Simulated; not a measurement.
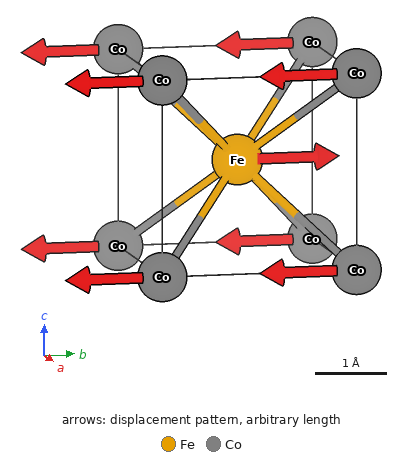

One vibrational mode of solid FeCo (a generated structure) at the zone centre. Displacements are drawn as red arrows; their common scale and sign are arbitrary. A ball-and-stick model of the cell of the calculation, seen slightly off an axis.

All numbers below come from DFT PBE, scalar-relativistic, plane waves, PAW. Settings: plane-wave cutoff 420 eV; k-point mesh 20 × 20 × 20; occupations gaussian; smearing width 0.2 eV; collinear spin.

The frequencies depend somewhat on the k-mesh and the smearing.

### Describe the mode and give its frequency.

This is the T₁u mode (triply degenerate; one member of the set is drawn) at 30.4 meV, the only optical level, infrared-active by symmetry. The Fe sublattice moves against the Co sublattice, along b; the kinetic energy is shared as Fe 51 %, Co 49 %. The crystal is a metal, so free carriers screen the infrared response.

The PBE phonon run behind this took 3.2 min of wall time on one thread of Intel Xeon 6975P-C (Granite Rapids), with a peak memory of 1.6 GiB. The host was shared, and the program was a development build.
